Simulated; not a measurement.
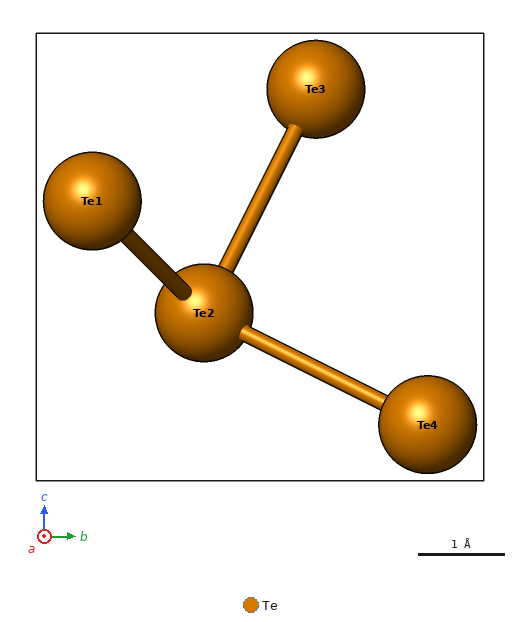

The input geometry of run 1 (ball-and-stick view of the cell of the calculation, along the a axis; atoms are numbered from 1 in the order of the input).

# What a change does: single-point calculation on Te

System: Te (P4₁32, 4 atoms in the cell).
Method of run 1: Kohn-Sham DFT of a periodic cell, HSE06 form with a typed share of exact exchange, built-in PAW, no spin polarisation.

The structure was built on a prototype by a generator; it need not be a known phase. Text and figures count atoms from 1; the logs count them from 0 in places.

Input, run 1:
```yaml
crystal:
  lattice:
    - [5.22326, 0.0, 0.0]
    - [0.0, 5.22326, 0.0]
    - [0.0, 0.0, 5.22326]
  atoms:
    - { symbol: Te, position: [0.875, 0.125, 0.625] }
    - { symbol: Te, position: [0.375, 0.375, 0.375] }
    - { symbol: Te, position: [0.125, 0.625, 0.875] }
    - { symbol: Te, position: [0.625, 0.875, 0.125] }
hamiltonian:
  xc: { exchange: pbe, correlation: pbe, exx: { coeff: 0.05, omega: 0.2 } }
  pseudopotentials: { kind: paw }
kpoints:
  mp_grid: { grid: [3, 3, 3] }
scf:
  occupations: { method: fermi_dirac, width: 0.05 }
output:
  forces: true
  stress: true
  eigenvalues: true
```

Hardware: 1 × NVIDIA H100 80GB HBM3, 2 threads of AMD EPYC (Zen 3), 144 GiB of memory available, shared host.

Output, shortened to warnings, some set-up lines, iterations and results (run 1):
```
Warning: output.stress: scf.convergence.dr2_threshold = 1e-7 eV (the SCF's general default) is looser than the 4e-10 eV advised for a printed stress (1e-10 eV for each atom of the cell: 4). What an SCF threshold leaves in a stress goes as its square root, and in the free energy as the threshold itself, and one threshold admits the most on a small cell: of the crystals measured, under no hybrid …
Warning: output.stress: scf.exx.energy_threshold = 1e-6 eV is looser than the 4e-8 eV advised for a stress under a hybrid functional (1e-8 eV for each atom of the cell: 4). Every SCF of the exchange loop can meet its threshold on dr2 while the loop round them stops early: no threshold on dr2 bounds what that leaves in the stress. Set scf.exx.energy_threshold to 4e-8 eV or tighter. The threshold …
Basis set: ecut = 420 eV, 2801 PW (Γ), exchange–correlation on 72×72×72 points (8 copies of the dense FFT grid, shifted against one another)
Symmetry: 24 space group operations
k-points: 4 of 27
Initial density: superposition of atomic densities (neutral atoms: chi_scale 0, normalization atom), corrected by the library's trained network
[...]
SCF iter   1: F=—  HF=-27918.975939 eV  |F-HF|=—  |Δ(HF+E_count)|=         —  Δρ=2.07e-3  dr2=4.67e-3  ethr=1.77e-3  ⟨swp⟩=9.5  Hψ=630  notcnv=0
SCF iter   2: F=—  HF=-27918.977807 eV  |F-HF|=—  |Δ(HF+E_count)|=   1.87e-3  Δρ=9.40e-4  dr2=7.88e-4  ethr=7.30e-6  ⟨swp⟩=7.5  Hψ=476  notcnv=0  defer=2
SCF iter   3: F=—  HF=-27918.978476 eV  |F-HF|=—  |Δ(HF+E_count)|=   6.69e-4  Δρ=1.46e-4  dr2=1.86e-5  ethr=2.93e-8  ⟨swp⟩=3.8  Hψ=680  notcnv=0
SCF iter   4: F=—  HF=-27918.978507 eV  |F-HF|=—  |Δ(HF+E_count)|=   3.09e-5  Δρ=9.56e-6  dr2=1.01e-7  ethr=2.91e-8  ⟨swp⟩=3.0  Hψ=346  notcnv=0
SCF iter   5: F=—  HF=-27918.978507 eV  |F-HF|=—  |Δ(HF+E_count)|=   1.91e-7  Δρ=3.21e-6  dr2=7.44e-9  ethr=1.58e-10  ⟨swp⟩=4.2  Hψ=462  notcnv=0
[... 6 lines ...]
SCF iter   5: F=-27922.363896 eV  HF=-27922.363896 eV  |F-HF|=1.90e-9  |Δ(HF+E_count)|=   4.18e-8  Δρ=2.53e-6  dr2=8.37e-9  ethr=8.49e-11  ⟨swp⟩=4.5  Hψ=460  notcnv=0  defer=2
SCF 2 converged in 5 iterations: F = -27922.363896 eV  dr2 = 8.37e-9
SCF iter   1: F=—  HF=-27922.363896 eV  |F-HF|=—  |Δ(HF+E_count)|=         —  Δρ=2.79e-6  dr2=1.07e-8  ethr=2.36e-9  ⟨swp⟩=8.8  Hψ=355  notcnv=1
SCF iter   2: F=-27922.363896 eV  HF=-27922.363896 eV  |F-HF|=2.00e-10  |Δ(HF+E_count)|=   2.92e-9  Δρ=1.12e-6  dr2=1.59e-9  ethr=1.67e-11  ⟨swp⟩=3.8  Hψ=400  notcnv=0
SCF 3 converged in 2 iterations: F = -27922.363896 eV  dr2 = 1.59e-9
  Residual-converged pass: ⟨swp⟩=3.0  Hψ=322  notcnv=0  max |occ|·‖R‖ = 2.3e-6 eV (tolerance 2.4e-6 eV)  dr2=1.61e-9  dr2_onsite=3.37e-10  max |Δocc| = 6.4e-12
hybrid outer 2: dexx = +4.865e-10 eV, tail = 3.88e-9 eV, Δε = 7.76e-5 eV (about 2.16e-5 eV left of the loop's levels)
hybrid SCF converged: 2 outer / 7 inner (+6 warm-up), last move |dexx| = 4.86e-10 eV, tail = 3.88e-9 eV
Stability not checked: this state was not tested for a lower state beside it, because the functional holds exact exchange (a hybrid, or Hartree-Fock), whose exchange loop this test does not read (fock_operator; see scf.lower_state_search)
Free energy (F): -27922.363896 eV
Frozen-core exchange: fock
Harris-Foulkes:  -27922.363896 eV  (|F-HF|=2.00e-10)
Internal energy: -27922.351225 eV  (E = F + TS)
E sigma→0 (E₀):  -27922.357560 eV
Entropy (-TS):   -0.012671 eV (-3.168 meV/atom)
Fermi energy:    8.488469 eV
--- Per-component energies (eV) ---
  E_band       = -1128.168125
  E_kinetic    = 718.543871
  E_local      = -5352.579253  (includes V_loc(G=0)·N_el)
  E_nonlocal   = -1243.401089
  E_hartree    = 3353.478367
  E_xc         = -476.039973
  E_vxc        = -397.706563  (∫ρ·V_xc dr)
  E_exx        = -36.024688  (= α·E_x^exact, valence–valence)
  E_paw        = -18634.212116  (= ΣΔE_a)
  E_vpaw       = -1487.931461  (= ΣTr[D̂ρ^β])
  E_aug_tail   = -0.000683  (compensation charges beyond the density's cutoff)
  E_ewald      = -6251.969641
  E_core_change = -0.146020  (= ΣΔE_core)
  E_smearing   = -0.012671  (= −TS)
  E_closure    = 0.000000  (closes the sum)
  Σ components = -27922.363896   (vs F -27922.363896, Δ=3.64e-12)
--- Forces (eV/Å), atoms counted from 1 ---
  atom   1  Te     0.00000000    -0.00000000    -0.00000000
  atom   2  Te     0.00000000     0.00000000     0.00000000
  atom   3  Te    -0.00000000    -0.00000000    -0.00000000
  atom   4  Te    -0.00000000     0.00000000     0.00000000
  max |Σ_I F_I| component: 8.38e-18 eV/Å
--- Stress (GPa, compression-positive) ---
       -0.176358      -0.000000      -0.000000
        0.000000      -0.176358      -0.000000
        0.000000      -0.000000      -0.176358
  P = ⅓ Tr σ = -0.1764 GPa (-1.764 kbar)
```

For run 2 the input was changed thus:
```diff
-  xc: { exchange: pbe, correlation: pbe, exx: { coeff: 0.05, omega: 0.2 } }
+  xc: { exchange: pbe, correlation: pbe, exx: { coeff: 0.5, omega: 0.2 } }
```

Predict how the results change.

The total energies belong to different methods, so their difference says nothing on which is more stable or more accurate. The gap on the mesh goes from 0.22 to 0.59 eV. The pressure goes from −0.18 to −3.43 GPa. The SCF takes 15 iterations against 13.

Output, shortened to warnings, some set-up lines, iterations and results (run 2):
```
Warning: output.stress: scf.convergence.dr2_threshold = 1e-7 eV (the SCF's general default) is looser than the 4e-10 eV advised for a printed stress (1e-10 eV for each atom of the cell: 4). What an SCF threshold leaves in a stress goes as its square root, and in the free energy as the threshold itself, and one threshold admits the most on a small cell: of the crystals measured, under no hybrid …
Warning: output.stress: scf.exx.energy_threshold = 1e-6 eV is looser than the 4e-8 eV advised for a stress under a hybrid functional (1e-8 eV for each atom of the cell: 4). Every SCF of the exchange loop can meet its threshold on dr2 while the loop round them stops early: no threshold on dr2 bounds what that leaves in the stress. Set scf.exx.energy_threshold to 4e-8 eV or tighter. The threshold …
Basis set: ecut = 420 eV, 2801 PW (Γ), exchange–correlation on 72×72×72 points (8 copies of the dense FFT grid, shifted against one another)
Symmetry: 24 space group operations
k-points: 4 of 27
Initial density: superposition of atomic densities (neutral atoms: chi_scale 0, normalization atom), corrected by the library's trained network
[...]
SCF iter   1: F=—  HF=-27918.980527 eV  |F-HF|=—  |Δ(HF+E_count)|=         —  Δρ=2.12e-3  dr2=4.75e-3  ethr=1.77e-3  ⟨swp⟩=9.5  Hψ=632  notcnv=0
SCF iter   2: F=—  HF=-27918.982402 eV  |F-HF|=—  |Δ(HF+E_count)|=   1.87e-3  Δρ=9.64e-4  dr2=8.18e-4  ethr=7.42e-6  ⟨swp⟩=5.2  Hψ=468  notcnv=0  defer=3
SCF iter   3: F=—  HF=-27918.983072 eV  |F-HF|=—  |Δ(HF+E_count)|=   6.70e-4  Δρ=1.43e-4  dr2=1.80e-5  ethr=2.81e-8  ⟨swp⟩=4.2  Hψ=693  notcnv=0  defer=2
SCF iter   4: F=—  HF=-27918.983101 eV  |F-HF|=—  |Δ(HF+E_count)|=   2.93e-5  Δρ=8.79e-6  dr2=6.38e-8  ethr=2.81e-8  ⟨swp⟩=2.5  Hψ=649  notcnv=0  defer=1
SCF iter   5: F=—  HF=-27918.983101 eV  |F-HF|=—  |Δ(HF+E_count)|=   2.01e-7  Δρ=2.15e-6  dr2=5.24e-9  ethr=9.97e-11  ⟨swp⟩=5.0  Hψ=425  notcnv=0  defer=1
[... 9 lines ...]
SCF iter   3: F=-27953.101350 eV  HF=-27953.101350 eV  |F-HF|=1.50e-7  |Δ(HF+E_count)|=   1.04e-6  Δρ=9.98e-6  dr2=2.10e-7  ethr=9.84e-9  ⟨swp⟩=3.5  Hψ=316  notcnv=0  defer=1
SCF 3 stopped early in 3 iterations: F = -27953.101350 eV  dr2 = 2.10e-7
SCF iter   1: F=—  HF=-27953.101350 eV  |F-HF|=—  |Δ(HF+E_count)|=         —  Δρ=4.06e-6  dr2=2.07e-8  ethr=7.04e-9  ⟨swp⟩=6.5  Hψ=397  notcnv=0
SCF iter   2: F=-27953.101350 eV  HF=-27953.101350 eV  |F-HF|=5.34e-9  |Δ(HF+E_count)|=   3.66e-8  Δρ=2.58e-6  dr2=7.73e-9  ethr=2.37e-11  ⟨swp⟩=5.5  Hψ=539  notcnv=0  defer=2
SCF 4 converged in 2 iterations: F = -27953.101350 eV  dr2 = 7.73e-9
  Residual-converged pass: ⟨swp⟩=2.8  Hψ=236  notcnv=0  max |occ|·‖R‖ = 2.4e-6 eV (tolerance 2.4e-6 eV)  dr2=7.74e-9  dr2_onsite=3.14e-9  max |Δocc| = 1.7e-14
hybrid outer 3: dexx = +4.709e-8 eV, tail = 2.31e-8 eV, Δε = 8.98e-4 eV (about 1.96e-4 eV left of the loop's levels)
hybrid SCF converged: 3 outer / 9 inner (+6 warm-up), last move |dexx| = 4.71e-8 eV, tail = 2.31e-8 eV
Stability not checked: this state was not tested for a lower state beside it, because the functional holds exact exchange (a hybrid, or Hartree-Fock), whose exchange loop this test does not read (fock_operator; see scf.lower_state_search)
Free energy (F): -27953.101350 eV
Frozen-core exchange: fock
Harris-Foulkes:  -27953.101350 eV  (|F-HF|=5.34e-9)
Internal energy: -27953.100559 eV  (E = F + TS)
E sigma→0 (E₀):  -27953.100955 eV
Entropy (-TS):   -0.000791 eV (-0.198 meV/atom)
Fermi energy:    8.325929 eV
--- Per-component energies (eV) ---
  E_band       = -1375.603167
  E_kinetic    = 713.741077
  E_local      = -5328.592777  (includes V_loc(G=0)·N_el)
  E_nonlocal   = -1254.218060
  E_hartree    = 3346.510158
  E_xc         = -302.641224
  E_vxc        = -252.597144  (∫ρ·V_xc dr)
  E_exx        = -360.447907  (= α·E_x^exact, valence–valence)
  E_paw        = -18514.060038  (= ΣΔE_a)
  E_vpaw       = -1226.065606  (= ΣTr[D̂ρ^β])
  E_aug_tail   = -0.000714  (compensation charges beyond the density's cutoff)
  E_ewald      = -6251.969641
  E_core_change = -1.421434  (= ΣΔE_core)
  E_smearing   = -0.000791  (= −TS)
  E_closure    = 0.000000  (closes the sum)
  Σ components = -27953.101350   (vs F -27953.101350, Δ=0.00e0)
--- Forces (eV/Å), atoms counted from 1 ---
  atom   1  Te    -0.00000000     0.00000000     0.00000000
  atom   2  Te    -0.00000000     0.00000000     0.00000000
  atom   3  Te    -0.00000000    -0.00000000     0.00000000
  atom   4  Te    -0.00000000    -0.00000000     0.00000000
  max |Σ_I F_I| component: 1.54e-18 eV/Å
--- Stress (GPa, compression-positive) ---
       -3.433665       0.000000       0.000000
        0.000000      -3.433665      -0.000000
        0.000000      -0.000000      -3.433665
  P = ⅓ Tr σ = -3.4337 GPa (-34.337 kbar)
```

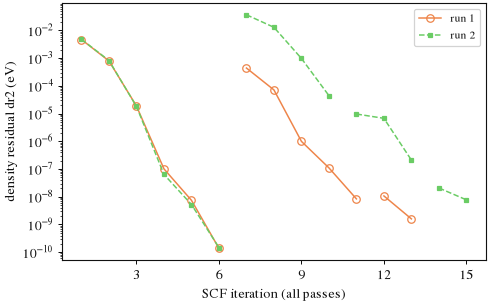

Convergence of the two runs: density residual dr2 against the SCF iteration. A break in a curve parts two SCF passes. Run 1 takes 13 iterations in all, and run 2 takes 15.

The two runs side by side:

| quantity | run 1 | run 2 |
| --- | --- | --- |
| outcome | converged | converged |
| free energy per atom (eV) | −6980.5910 | −6988.2753 |
| energy per atom, smearing taken to zero (eV) | −6980.5894 | −6988.2752 |
| gap on the mesh (eV) | 0.22 | 0.59 |
| pressure (GPa) | −0.18 | −3.43 |
| largest force (eV/Å) | 0.000 | 0.000 |
| SCF iterations | 13 | 15 |
| irreducible k-points | 4 | 4 |
| plane waves at Γ | 2801 | 2801 |
| wall time (shared host) | 13 s | 15 s |

For both runs: Warnings: the exchange loop's threshold is looser than advised for the stress; the SCF threshold is looser than advised for the printed stress.
